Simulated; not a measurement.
Single-point calculation, with input and output: Ge₆₄

The run: single-point calculation of Ge₆₄ (Fd-3m, 64 atoms in the cell). Method and program: DFT, r2SCAN, PAW, plane waves.

The structure was built on a prototype by a generator.

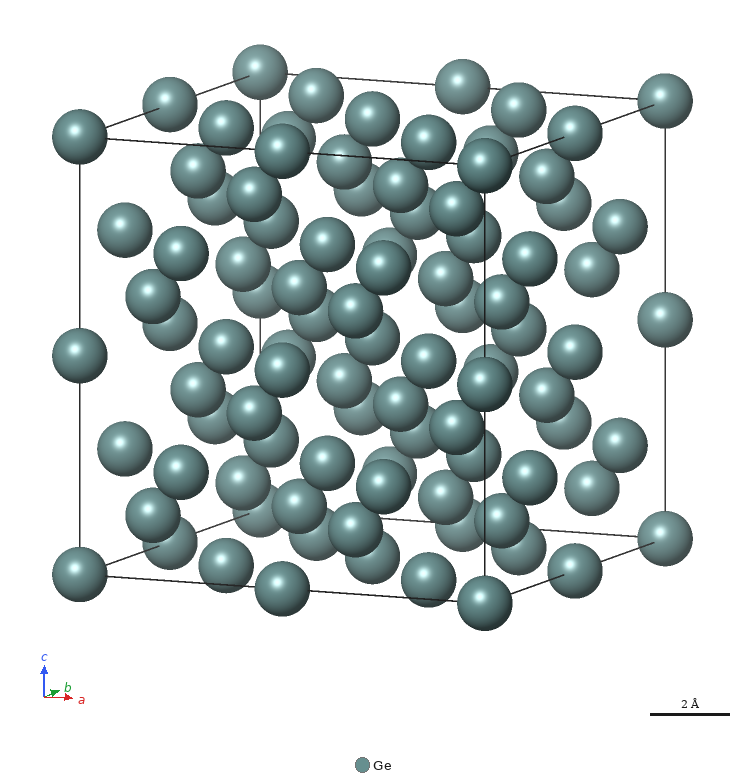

*The structure (spheres-only view of the cell of the calculation, seen slightly off an axis).*

## Summary

| quantity | value |
| --- | --- |
| outcome | converged |
| space group (tolerance 0.01 Å) | Fd-3m (227) |
| electrons treated | 896 |
| free energy | −275385.8486 eV |
| Fermi energy | 8.364 eV |
| largest force (length of the vector) | 0.027 eV/Å |
| hardware | 8 CPU threads, shared host |
| wall time | 19 s (CPU time 1.7 min) |
| peak memory | 5.5 GiB |

## Notes

The k-point mesh may be coarse for a cell of this size, so the results may not be converged.

## Input file
```yaml
crystal:
  lattice:
    - [11.351184, 0.000000, 0.000000]
    - [0.000000, 11.351184, 0.000000]
    - [0.000000, 0.000000, 11.351184]
  atoms:
    - { symbol: Ge, position: [0.000000, 0.000000, 0.000000] }
    - { symbol: Ge, position: [0.000000, 0.000000, 0.500000] }
    - { symbol: Ge, position: [0.000000, 0.500000, 0.000000] }
    - { symbol: Ge, position: [0.000000, 0.500000, 0.500000] }
    - { symbol: Ge, position: [0.500000, 0.000000, 0.000000] }
    - { symbol: Ge, position: [0.500000, 0.000000, 0.500000] }
    - { symbol: Ge, position: [0.500000, 0.500000, 0.000000] }
    - { symbol: Ge, position: [0.500000, 0.500000, 0.500000] }
    - { symbol: Ge, position: [0.125000, 0.125000, 0.125000] }
    - { symbol: Ge, position: [0.125000, 0.125000, 0.625000] }
    - { symbol: Ge, position: [0.125000, 0.625000, 0.125000] }
    - { symbol: Ge, position: [0.125000, 0.625000, 0.625000] }
    - { symbol: Ge, position: [0.625000, 0.125000, 0.125000] }
    - { symbol: Ge, position: [0.625000, 0.125000, 0.625000] }
    - { symbol: Ge, position: [0.625000, 0.625000, 0.125000] }
    - { symbol: Ge, position: [0.625000, 0.625000, 0.625000] }
    - { symbol: Ge, position: [0.250000, 0.250000, 0.000000] }
    - { symbol: Ge, position: [0.250000, 0.250000, 0.500000] }
    - { symbol: Ge, position: [0.250000, 0.750000, 0.000000] }
    - { symbol: Ge, position: [0.250000, 0.750000, 0.500000] }
    - { symbol: Ge, position: [0.750000, 0.250000, 0.000000] }
    - { symbol: Ge, position: [0.750000, 0.250000, 0.500000] }
    - { symbol: Ge, position: [0.750000, 0.750000, 0.000000] }
    - { symbol: Ge, position: [0.750000, 0.750000, 0.500000] }
    - { symbol: Ge, position: [0.375000, 0.375000, 0.125000] }
    - { symbol: Ge, position: [0.375000, 0.375000, 0.625000] }
    - { symbol: Ge, position: [0.375000, 0.875000, 0.125000] }
    - { symbol: Ge, position: [0.375000, 0.875000, 0.625000] }
    - { symbol: Ge, position: [0.875000, 0.375000, 0.125000] }
    - { symbol: Ge, position: [0.875000, 0.375000, 0.625000] }
    - { symbol: Ge, position: [0.875000, 0.875000, 0.125000] }
    - { symbol: Ge, position: [0.875000, 0.875000, 0.625000] }
    - { symbol: Ge, position: [0.250000, 0.000000, 0.250000] }
    - { symbol: Ge, position: [0.250000, 0.000000, 0.750000] }
    - { symbol: Ge, position: [0.250000, 0.500000, 0.250000] }
    - { symbol: Ge, position: [0.250000, 0.500000, 0.750000] }
    - { symbol: Ge, position: [0.750000, 0.000000, 0.250000] }
    - { symbol: Ge, position: [0.750000, 0.000000, 0.750000] }
    - { symbol: Ge, position: [0.750000, 0.500000, 0.250000] }
    - { symbol: Ge, position: [0.750000, 0.500000, 0.750000] }
    - { symbol: Ge, position: [0.375000, 0.125000, 0.375000] }
    - { symbol: Ge, position: [0.375000, 0.125000, 0.875000] }
    - { symbol: Ge, position: [0.375000, 0.625000, 0.375000] }
    - { symbol: Ge, position: [0.375000, 0.625000, 0.875000] }
    - { symbol: Ge, position: [0.875000, 0.125000, 0.375000] }
    - { symbol: Ge, position: [0.875000, 0.125000, 0.875000] }
    - { symbol: Ge, position: [0.875000, 0.625000, 0.375000] }
    - { symbol: Ge, position: [0.875000, 0.625000, 0.875000] }
    - { symbol: Ge, position: [0.000000, 0.250000, 0.250000] }
    - { symbol: Ge, position: [0.000000, 0.250000, 0.750000] }
    - { symbol: Ge, position: [0.000000, 0.750000, 0.250000] }
    - { symbol: Ge, position: [0.000000, 0.750000, 0.750000] }
    - { symbol: Ge, position: [0.500000, 0.250000, 0.250000] }
    - { symbol: Ge, position: [0.500000, 0.250000, 0.750000] }
    - { symbol: Ge, position: [0.500000, 0.750000, 0.250000] }
    - { symbol: Ge, position: [0.500000, 0.750000, 0.750000] }
    - { symbol: Ge, position: [0.125000, 0.375000, 0.375000] }
    - { symbol: Ge, position: [0.125000, 0.375000, 0.875000] }
    - { symbol: Ge, position: [0.125000, 0.875000, 0.375000] }
    - { symbol: Ge, position: [0.125000, 0.875000, 0.875000] }
    - { symbol: Ge, position: [0.625000, 0.375000, 0.375000] }
    - { symbol: Ge, position: [0.625000, 0.375000, 0.875000] }
    - { symbol: Ge, position: [0.625000, 0.875000, 0.375000] }
    - { symbol: Ge, position: [0.625000, 0.875000, 0.875000] }
  symmetry: { detect: false }
kpoints:
  mp_grid: { grid: [1, 1, 1], shift: [0.25, 0.25, 0.25] }
hamiltonian:
  xc: r2scan
scf:
  occupations: { method: fermi_dirac, width: 0.01 }
output:
  forces: true
  eigenvalues: true
  populations: true
  eigenstates: { kpoints: [[0.25, 0.25, 0.25]], e_range: [-6.0, 6.0], localisation: true }
```

## The program's output
```
Pseudopotentials: kind: paw
Functional definition: r2SCAN
  parameter k0 = 0.174
  parameter k1 = 0.065
  parameter a1 = 4.9479
  exchange = r2scan_x(k0 = k0, k1 = k1, a1 = a1)
  correlation = r2scan_c
Crystal: 64 atoms, lattice volume = 1462.593 Å³
Basis set: ecut = 500 eV, 37193 PW (Γ), exchange–correlation on 360×360×360 points (64 copies of the dense FFT grid, shifted against one another)
Bands: 538, of which v1, the nominal top of the filled ones, is band 448 counted from 1 (447 counted from 0)
Symmetry: 1 space group operations
k-points: 1
Non-local potential: Ge, projectors of the file, l = 0: 2, l = 1: 2, l = 2: 3, l = 3: 1
PAW form: soft (Blöchl's): semilocal exchange-correlation on the pseudo side does not see the compensation charge
PAW frozen core: Ge, regenerated for the run's functional (the file was generated under x = pbe(κ = 0.804, μ = 0.2195149727645171), c = pbe(β = 0.06672455060314922))
PAW one-centre angular grid: Ge, 590 points (default); XC on 160 Gauss nodes
Initial density: superposition of atomic densities (neutral atoms: chi_scale 0, normalization atom), corrected by the library's trained network
Initial wavefunctions: pseudopotential atomic-orbital guess
Functional: x = r2scan, c = r2scan; τ floored in thin density (d = 2e-4 eV/Å³)
SCF iter   1: F=—  HF=-275385.538920 eV  |F-HF|=—  |Δ(HF+E_count)|=         —  Δρ=7.03e-3  dr2=2.81e-1  dr2_τ=1.41e-1  ethr=1.77e-3  ⟨swp⟩=6.0  Hψ=1916  notcnv=0  defer=3
preconditioner: auto → Resta (q_TF=auto, 2.514 Å⁻¹)  ε∞=2.6  [insulator: Δε(μ)=0.883 eV  Ē_g=23.317 eV  σ=0.010 eV  W_gap=1.00  n_scr=388 (ndim 8)  ℏωp=29.1 eV  f_vac=0.080  D(μ)=0.00/eV (n_scr^D=0)  ε∞_Penn≈2.6]
SCF iter   2: F=—  HF=-275385.839118 eV  |F-HF|=—  |Δ(HF+E_count)|=   3.00e-1  Δρ=2.21e-3  dr2=4.35e-2  dr2_τ=8.53e-4  ethr=3.14e-5  ⟨swp⟩=3.0  Hψ=1076  notcnv=0  defer=85
SCF iter   3: F=—  HF=-275385.846021 eV  |F-HF|=—  |Δ(HF+E_count)|=   6.90e-3  Δρ=1.46e-3  dr2=1.70e-2  dr2_τ=1.13e-4  ethr=4.85e-6  ⟨swp⟩=3.0  Hψ=906  notcnv=0  defer=85
SCF iter   4: F=—  HF=-275385.852645 eV  |F-HF|=—  |Δ(HF+E_count)|=   6.62e-3  Δρ=3.55e-4  dr2=1.13e-3  dr2_τ=6.38e-6  ethr=1.89e-6  ⟨swp⟩=2.0  Hψ=511  notcnv=0  defer=85
SCF iter   5: F=—  HF=-275385.846548 eV  |F-HF|=—  |Δ(HF+E_count)|=   6.10e-3  Δρ=4.79e-5  dr2=2.56e-5  dr2_τ=3.50e-7  ethr=1.26e-7  ⟨swp⟩=3.0  Hψ=1019  notcnv=0  defer=85
SCF iter   6: F=—  HF=-275385.848558 eV  |F-HF|=—  |Δ(HF+E_count)|=   2.01e-3  Δρ=8.45e-6  dr2=5.91e-6  dr2_τ=1.86e-8  ethr=2.86e-9  ⟨swp⟩=2.0  Hψ=894  notcnv=0  defer=85
SCF iter   7: F=—  HF=-275385.848557 eV  |F-HF|=—  |Δ(HF+E_count)|=   9.85e-7  Δρ=2.50e-6  dr2=3.16e-7  dr2_τ=6.00e-9  ethr=6.60e-10  ⟨swp⟩=2.0  Hψ=881  notcnv=0  defer=85
SCF iter   8: F=-275385.848557 eV  HF=-275385.848557 eV  |F-HF|=1.08e-8  |Δ(HF+E_count)|=   2.60e-8  Δρ=1.03e-6  dr2=1.81e-8  dr2_τ=2.44e-10  ethr=1.12e-11  ⟨swp⟩=10.0  Hψ=2674  notcnv=0
SCF 1 converged in 8 iterations: F = -275385.848557 eV  dr2 = 1.81e-8
  greatest PAW one-centre occupation: 0.998 electrons in one spin orbital (limit 2), on the Ge atom at site 16 (counted from 0), in its partial waves of l = 2
NSCF: frozen V_eff on 1 k-points
SCF converged after 8 iterations
Free energy (F): -275385.848557 eV
Harris-Foulkes:  -275385.848557 eV  (|F-HF|=1.08e-8)
Internal energy: -275385.848557 eV  (E = F + TS)
E sigma→0 (E₀):  -275385.848557 eV
Fermi energy:    8.363587 eV
--- Per-component energies (eV) ---
  E_band       = -10262.302974
  E_kinetic    = 7102.528663
  E_local      = -158644.667192  (includes V_loc(G=0)·N_el)
  E_nonlocal   = 26879.543789
  E_hartree    = 69671.580216
  E_xc         = -4421.657938
  E_vxc        = -4344.741939  (∫ρ·V_xc dr)
  E_paw        = -130184.633096  (= ΣΔE_a)
  E_vpaw       = -20842.084253  (= ΣTr[D̂ρ^β])
  E_aug_tail   = 0.001173  (compensation charges beyond the density's cutoff)
  E_vtau       = 243.950216  (kinetic-family band-sum trace: ∫τ·v_τ [+ j·A + Jᵃ·Aᵃ] dr)
  E_ewald      = -85719.055163
  E_core_change = -69.489008  (= ΣΔE_core)
  E_smearing   = -0.000000  (= −TS)
  E_closure    = -0.000000  (closes the sum)
  Σ components = -275385.848557   (vs F -275385.848557, Δ=0.00e0)
--- Forces (eV/Å), atoms counted from 1 ---
  atom   1  Ge    -0.01569380    -0.01569044    -0.01568690
  atom   2  Ge    -0.01568956    -0.01569065    -0.01569063
  atom   3  Ge    -0.01568812    -0.01569008    -0.01568940
  atom   4  Ge    -0.01569435    -0.01568931    -0.01569589
  atom   5  Ge    -0.01569013    -0.01569178    -0.01569272
  atom   6  Ge    -0.01568845    -0.01569045    -0.01569392
  atom   7  Ge    -0.01568755    -0.01568889    -0.01568481
  atom   8  Ge    -0.01568995    -0.01569062    -0.01568896
  atom   9  Ge     0.01569217     0.01568738     0.01569301
  atom  10  Ge     0.01568749     0.01568919     0.01568777
  atom  11  Ge     0.01568693     0.01569324     0.01569228
  atom  12  Ge     0.01569273     0.01569219     0.01568968
  atom  13  Ge     0.01569416     0.01569016     0.01569360
  atom  14  Ge     0.01568819     0.01568696     0.01568787
  atom  15  Ge     0.01568798     0.01569061     0.01569165
  atom  16  Ge     0.01569228     0.01569364     0.01568778
  atom  17  Ge    -0.01569110    -0.01569072    -0.01568892
  atom  18  Ge    -0.01568872    -0.01569438    -0.01568945
  atom  19  Ge    -0.01568937    -0.01568663    -0.01568698
  atom  20  Ge    -0.01569116    -0.01568832    -0.01569463
  atom  21  Ge    -0.01569001    -0.01569468    -0.01568726
  atom  22  Ge    -0.01569063    -0.01569168    -0.01569571
  atom  23  Ge    -0.01569138    -0.01568812    -0.01569069
  atom  24  Ge    -0.01569148    -0.01568886    -0.01568965
  atom  25  Ge     0.01569285     0.01568867     0.01569154
  atom  26  Ge     0.01569033     0.01569015     0.01568831
  atom  27  Ge     0.01569012     0.01569107     0.01569361
  atom  28  Ge     0.01569272     0.01569224     0.01568776
  atom  29  Ge     0.01568800     0.01568922     0.01569300
  atom  30  Ge     0.01568952     0.01568695     0.01568736
  atom  31  Ge     0.01569122     0.01569304     0.01569243
  atom  32  Ge     0.01568908     0.01569106     0.01568968
  atom  33  Ge    -0.01569172    -0.01569387    -0.01568800
  atom  34  Ge    -0.01568906    -0.01568784    -0.01569130
  atom  35  Ge    -0.01568928    -0.01568931    -0.01569042
  atom  36  Ge    -0.01569040    -0.01569070    -0.01569206
  atom  37  Ge    -0.01569112    -0.01568721    -0.01569039
  atom  38  Ge    -0.01569090    -0.01569435    -0.01569101
  atom  39  Ge    -0.01568931    -0.01569052    -0.01568730
  atom  40  Ge    -0.01569198    -0.01568856    -0.01569211
  atom  41  Ge     0.01569010     0.01568894     0.01569035
  atom  42  Ge     0.01569322     0.01568649     0.01569047
  atom  43  Ge     0.01569310     0.01569525     0.01569063
  atom  44  Ge     0.01568954     0.01569006     0.01569032
  atom  45  Ge     0.01568763     0.01568826     0.01568989
  atom  46  Ge     0.01569060     0.01568997     0.01569058
  atom  47  Ge     0.01569099     0.01568979     0.01568944
  atom  48  Ge     0.01568870     0.01569466     0.01569065
  atom  49  Ge    -0.01569296    -0.01569296    -0.01568881
  atom  50  Ge    -0.01569050    -0.01569324    -0.01569072
  atom  51  Ge    -0.01569032    -0.01568935    -0.01568885
  atom  52  Ge    -0.01569194    -0.01568685    -0.01569176
  atom  53  Ge    -0.01568702    -0.01569189    -0.01568878
  atom  54  Ge    -0.01569213    -0.01569346    -0.01569338
  atom  55  Ge    -0.01569237    -0.01568900    -0.01568976
  atom  56  Ge    -0.01568459    -0.01568662    -0.01569035
  atom  57  Ge     0.01568856     0.01568953     0.01569040
  atom  58  Ge     0.01568975     0.01568793     0.01568989
  atom  59  Ge     0.01569179     0.01569371     0.01568857
  atom  60  Ge     0.01568908     0.01568891     0.01569052
  atom  61  Ge     0.01569179     0.01568713     0.01568863
  atom  62  Ge     0.01569020     0.01569034     0.01569188
  atom  63  Ge     0.01569036     0.01569176     0.01569265
  atom  64  Ge     0.01569042     0.01569293     0.01568956
  max |Σ_I F_I| component: 2.55e-7 eV/Å
--- Band table (eV) ---
  k-point 0: bands = ["-17.2037", "-17.2037", "-17.2037", "-17.2025", "-17.2025", "-17.2025", "-17.2025", "-17.2025", "-17.2025", "-17.1987", ... 328 levels left out ..., "-2.6980", "-2.6980", "-2.2001", "-2.2001", "-2.2001", "-1.7727", "-1.7727", "-1.7727", "-1.6519", "-1.6519", "-1.6519", "-1.6519", "-1.6519", "-1.6519", "-0.0241", "-0.0241", "-0.0241", "-0.0241", "-0.0241", "-0.0241", "0.0525", "0.0525", "0.0526", "0.4350", "0.4350", "0.4350", "0.5712", "0.5712", "0.5712",
      "1.2411", "1.2411", "1.2411", "1.2411", "1.2411", "1.2411", "1.4038", "2.0269", "2.0269", "2.0269", "2.6129", "2.6129", "2.6129", "4.0052", "4.0052", "4.0052", "4.0080", "4.0080", "4.0080", "4.0112", "4.0112", "4.0112", "4.0112", "4.0112", "4.0112", "4.5895", "4.5895", "4.5895", "4.6321", "4.6321", "4.6321", "4.6321", "4.6321", "4.6321", "5.0785", "5.0785", "5.0785", "5.0785", "5.0785", "5.0785",
      "5.2464", "5.2464", "5.2464", "5.3222", "5.3222", "5.3222", "5.5560", "5.5560", "5.5560", "5.6496", "5.6496", "5.6496", "5.7753", "5.7753", "5.7753", "5.9161", "6.0883", "6.0883", "6.0883", "6.0924", "6.0924", "6.0924", "6.0924", "6.0924", "6.0924", "6.4257", "6.4257", "6.4257", "6.7225", "6.7225", "6.7225", "6.7640", "6.7640", "6.7640", "6.9241", "6.9241", "7.2835", "7.2835", "7.2835", "7.9031",
      "7.9031", "8.8172", "9.3999", "9.3999", "9.3999", "9.5378", "9.7615", "9.7615", "9.7615", "9.8986", "9.8986", "9.8986", "10.1363", "10.1363", "10.1363", "10.1431", "10.1431", "10.1431", "10.3955", "10.3955", "10.3955", "10.4641", "10.4641", "10.4641", "10.8176", "10.8176", "10.8176", "10.8176", "10.8176", "10.8176", "10.9790", "10.9790", "10.9790", "10.9790", "10.9790", "10.9790", "11.1319", "11.1319", "11.1319", "11.2466",
      "11.2466", "11.2466", "11.4444", "11.4444", "11.9548", "11.9548", "11.9548", "11.9548", "11.9548", "11.9548", "12.0247", "12.0812", "12.0812", "12.0812", "12.2598", "12.2598", "12.2598", "12.2871", "12.2871", "12.5138", "12.5138", "12.5138", "12.8108", "12.8108", "12.8108", "12.8108", "12.8108", "12.8108", "13.0049", "13.0049", "13.0049", "13.0908", "13.0908", "13.0908", "13.4448", "13.4448", "13.4448", "13.5202", "13.5202", "13.5202",
      "13.5202", "13.5202", "13.5202", "13.6607", "13.6607", "13.6607", "13.7160", "13.7160", "13.7160", "13.7160", "13.7160"]
--- Löwdin populations: 64 sites ---
  site symbol       q [e]
     0     Ge     13.9786
     1     Ge     13.9786
     2     Ge     13.9786
     3     Ge     13.9786
     4     Ge     13.9786
     5     Ge     13.9786
     6     Ge     13.9786
     7     Ge     13.9786
     8     Ge     13.9786
     9     Ge     13.9786
    10     Ge     13.9786
    11     Ge     13.9786
    12     Ge     13.9786
    13     Ge     13.9786
    14     Ge     13.9786
    15     Ge     13.9786
    16     Ge     13.9786
    17     Ge     13.9786
    18     Ge     13.9786
    19     Ge     13.9786
    20     Ge     13.9786
    21     Ge     13.9786
    22     Ge     13.9786
    23     Ge     13.9786
    24     Ge     13.9786
    25     Ge     13.9786
    26     Ge     13.9786
    27     Ge     13.9786
    28     Ge     13.9786
    29     Ge     13.9786
    30     Ge     13.9786
    31     Ge     13.9786
    32     Ge     13.9786
    33     Ge     13.9786
    34     Ge     13.9786
    35     Ge     13.9786
    36     Ge     13.9786
    37     Ge     13.9786
    38     Ge     13.9786
    39     Ge     13.9786
    40     Ge     13.9786
    41     Ge     13.9786
    42     Ge     13.9786
    43     Ge     13.9786
    44     Ge     13.9786
    45     Ge     13.9786
    46     Ge     13.9786
    47     Ge     13.9786
    48     Ge     13.9786
    49     Ge     13.9786
    50     Ge     13.9786
    51     Ge     13.9786
    52     Ge     13.9786
    53     Ge     13.9786
    54     Ge     13.9786
    55     Ge     13.9786
    56     Ge     13.9786
    57     Ge     13.9786
    58     Ge     13.9786
    59     Ge     13.9786
    60     Ge     13.9786
    61     Ge     13.9786
    62     Ge     13.9786
    63     Ge     13.9786
  spilling = 0.001530 (of n_electrons = 896.000000)
```
